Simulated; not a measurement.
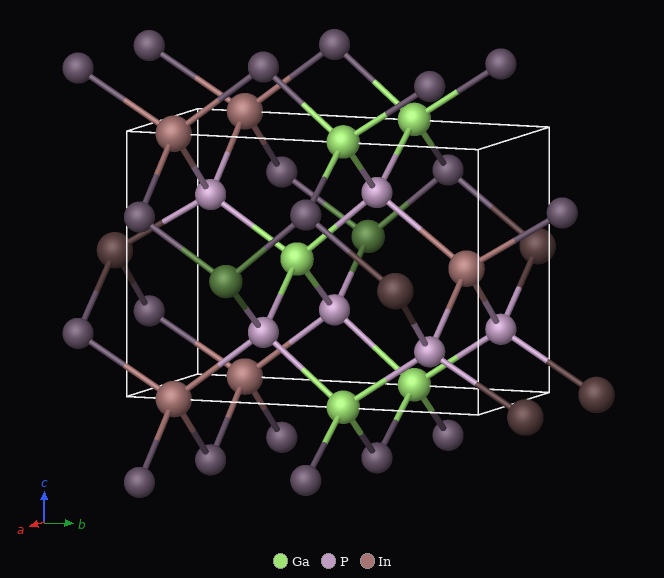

This ball-and-stick model is shown slightly off an axis. The edges of the conventional unit cell are marked. Every bond is drawn to its end, so some atoms lie outside the box, in fainter colours.

InGaP2, space group Pmn2_1 (No. 31), a = 4.005 Å, b = 8.050 Å, c = 5.674 Å, α = 90.00°, β = 90.00°, γ = 90.00°. The cell started as a structure type filled with these elements by a generator (whether the compound takes this form wasn't checked). Earlier steps of the study, as a rule a relaxation of our own, may have changed the cell and positions, so they can lie some per cent off the listed ones. It went into a calculation with the program.

This one geometry was computed with an electronic-structure code (DFT, plane waves, PAW) at five levels of theory: PBE with spin-orbit coupling, r2SCAN, PBE0, PBE and HSE06. It was relaxed beforehand with r2SCAN.

Which level gives the highest pressure at this volume, and what does that say about its equilibrium volume?

Answer. Highest: PBE with spin-orbit coupling (2.0 GPa) and PBE (2.0 GPa), which points to the largest equilibrium volume. Lowest, with the smallest volume: r2SCAN (0.0 GPa), PBE0 (0.0 GPa) and HSE06 (0.2 GPa). Levels within 0.5 GPa of each other can't be told apart.

How does the band gap change with the level of theory?

Answer. PBE with spin-orbit coupling: a gap of 0.98 eV, direct; PBE: a gap of 0.99 eV, direct; r2SCAN: a gap of 1.46 eV, direct; HSE06: a gap of 1.86 eV, direct; PBE0: a gap of 2.50 eV, direct.

Collect the results in a table.

Answer.
| level | cutoff (eV) | k-mesh of the run's cell | gap (eV) | pressure (GPa) |
| --- | --- | --- | --- | --- |
| PBE with spin-orbit coupling | 420 | 6×4×4 | 0.98 | 2.0 |
| r2SCAN | 500 | 6×4×4 | 1.46 | 0.0 |
| PBE0 | 420 | 4×2×4 | 2.50 | 0.0 |
| PBE | 420 | 6×4×4 | 0.99 | 2.0 |
| HSE06 | 420 | 4×2×4 | 1.86 | 0.2 |

Gaps are taken on the k-mesh, the band path or extra points of each run.

Time and hardware: 5 timed runs behind this (inputs of 8 atoms) took 19 s to 2.7 min of wall time each (median 76 s), on 4 threads of Arm Neoverse V1. Among them: r2SCAN single point, 19 s; PBE band structure, 24 s; PBE0 single point, 2.7 min; HSE06 single point, 2.7 min. Launch command: `dft run input.yaml --threads 4 --pin off --max-ram 6451MiB --backend cpu --events-out ev --progress --plain --runs-dir out`. The times give a sense of scale, and aren't a controlled comparison. The hosts were shared, so the times are rough. The program was a development build.
